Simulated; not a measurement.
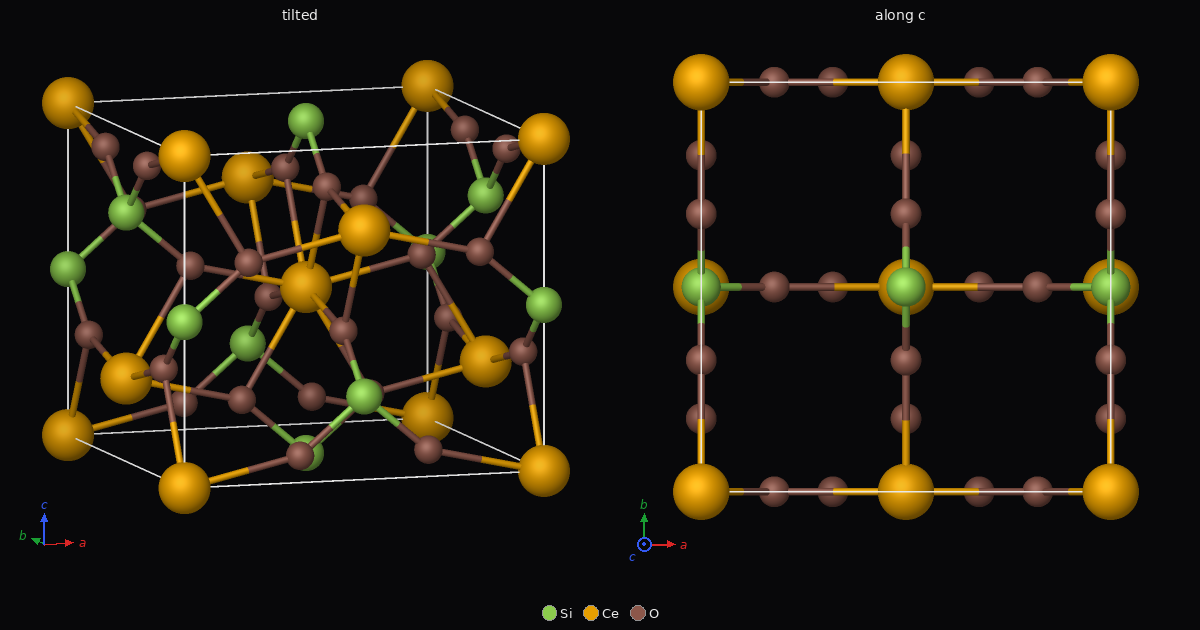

Structure drawing (ball-and-stick), viewed slightly off an axis and along the c axis. One conventional unit cell is framed, with atoms on its boundary repeated.

CeSiO4, space group I4_1/amd (No. 141), a = 7.058 Å, b = 7.058 Å, c = 6.271 Å, α = 90.00°, β = 90.00°, γ = 90.00°. Its origin is a structure type known for this compound. Earlier steps of the study may have refined or changed the cell and positions. The program was used for an electronic-structure calculation on it.

This one geometry was computed with an electronic-structure code (DFT, plane waves, PAW) at three levels of theory: LDA, r2SCAN and PBEsol.

> Which level gives the highest pressure at this volume, and what does that say about its equilibrium volume?

Highest: r2SCAN (-4.5 GPa) and PBEsol (-4.8 GPa), which points to the largest equilibrium volume. Lowest, with the smallest volume: LDA (-9.2 GPa). Levels within 0.5 GPa of each other can't be told apart.

> How does the band gap change with the level of theory?

LDA: a gap of 1.46 eV on the k-mesh; PBEsol: a gap of 1.49 eV on the k-mesh; r2SCAN: a gap of 1.76 eV on the k-mesh.

> Collect the results in a table.

| level | cutoff (eV) | k-mesh of the run's cell | gap (eV) | pressure (GPa) |
| --- | --- | --- | --- | --- |
| LDA | 420 | 6×6×6 | 1.46 | -9.2 |
| r2SCAN | 500 | 6×6×6 | 1.76 | -4.5 |
| PBEsol | 420 | 6×6×6 | 1.49 | -4.8 |

Gaps are taken on the k-mesh or band path of each run.

Wall-clock times with 12 atoms in the input: LDA single point, 7.7 s; PBEsol single point, 8.1 s; r2SCAN single point, 30 s. They ran on 4 threads of Arm Neoverse V1. Launch command: `dft run input.yaml --threads 4 --pin off --max-ram 8192MiB --backend cpu --events-out ev --progress --plain --runs-dir out`. The times give a sense of scale, and aren't a controlled comparison. The hosts were shared with other jobs. The program was a development build.
